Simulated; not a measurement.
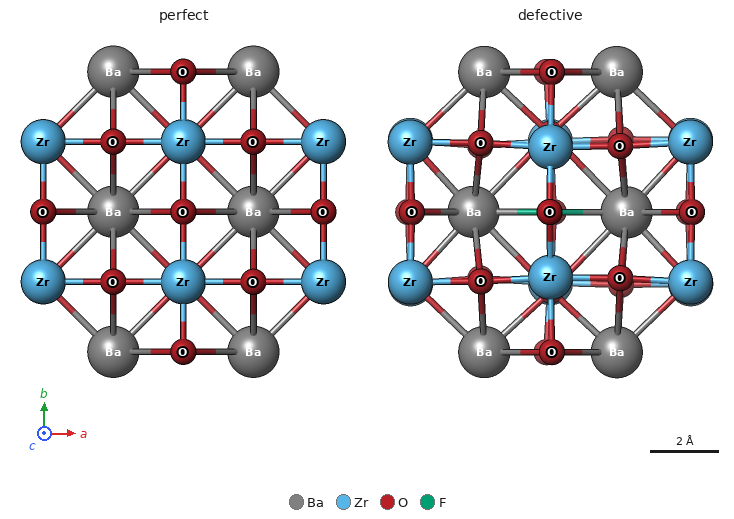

Left: perfect BaZrO₃. Right: the same region with one point defect, after relaxing the atoms in a supercell of 40 sites. The picture is a ball-and-stick view of the atoms within 5.4 Å of one point, in a slice 5.0 Å thick across the line of sight, seen along the c axis.

Level of theory: DFT, PBEsol, PAW, plane waves. (plane-wave cutoff 420 eV; k-point mesh 1 × 1 × 1; mesh shifted by (0.25, 0.25, 0.25); no spin polarisation) Fermi-Dirac smearing of 0.01 eV. A uniform background neutralises the charged cell. The axes drawn are those of the host's conventional cell.

### Which defect is it?

An extra fluorine atom is put between the host's atoms (an interstitial).

The charge state of the cell is −1.

### How does the lattice respond?

The F atom starts with 2 Ba at 2.08 to 2.10 Å, 4 O at 2.09 Å around its place and ends with 3 O at 2.24 to 2.48 Å, 2 Zr at 2.35 Å, 2 Ba at 2.45 Å. Of the host's atoms, an oxygen atom moves furthest from its site, by 0.93 Å. The F atom itself moves 0.76 Å from where it was put.

Limits of the set-up: the periodic images lie only 8.4 Å apart, so the values are limited by the cell's size; the cell is charged, on a uniform background, and energies carry no finite-size correction.

Timing: the PBEsol relaxation behind this (41 atoms in its input) took 42 s of wall time on 7 threads of Arm Neoverse V2. Launch command: `dft run in.yaml --threads 7 --pin off --max-ram 13300MiB --runs-dir r --events-out ev --progress --plain`. The machine was shared with other jobs. The program was a development build.
